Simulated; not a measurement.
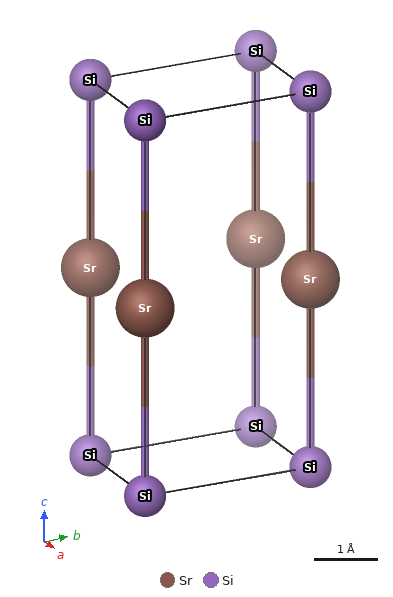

View slightly off an axis, drawn as a ball-and-stick model. The conventional unit cell is drawn as a box. Cell: a = 3.67 Å, b = 3.67 Å, c = 6.12 Å, α = 90.00°, β = 90.00°, γ = 120.00°.

Provenance: a random cell made by a generator, so it need not be a real form of the compound. Earlier steps of the study may have refined or changed the cell and positions. A calculation with the program used it as input.

**In words:**

Composition: SrSi. It takes space group P6/mmm (No. 191) on a primitive hexagonal lattice. The cell holds 2 atoms (1 Sr, 1 Si), Z = 1. Each Sr has two Si in a linear arrangement at about 3.1 Å. Si bonds to two Sr in a linear arrangement at about 3.1 Å. The bonds build SrSi chains along [001].

The calculation used DFT PBE, scalar-relativistic, plane waves, PAW, with E_cut = 420 eV, an 18×18×10 mesh of k-points, Gaussian smearing of 0.1 eV, no spin polarisation.

**What does the calculation say: metal or gapped?**

No gap: in this calculation bands cross the Fermi level.

**What are the atomic charges by Bader's partition?**

Sr +0.70 e; Si -0.70 e.

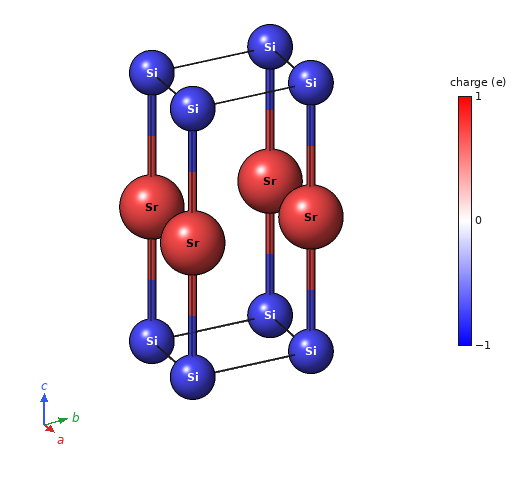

The atoms coloured by those charges. The run's cell of 2 atoms is drawn.

**Has the structure come to rest?**

Yes. All forces vanish to within 0.01 eV/Å. The pressure is 0.0 GPa, close to zero.

The PBE single point behind this (2 atoms in its input) took 33 s (wall time) on one thread of Arm Neoverse V2, with a peak memory of 0.48 GiB. Command: `dft run input.yaml --threads 1 --pin off --max-ram 2048MiB --backend cpu --events-out ev --progress --plain --runs-dir out`. The host was shared, and the program was a development build.
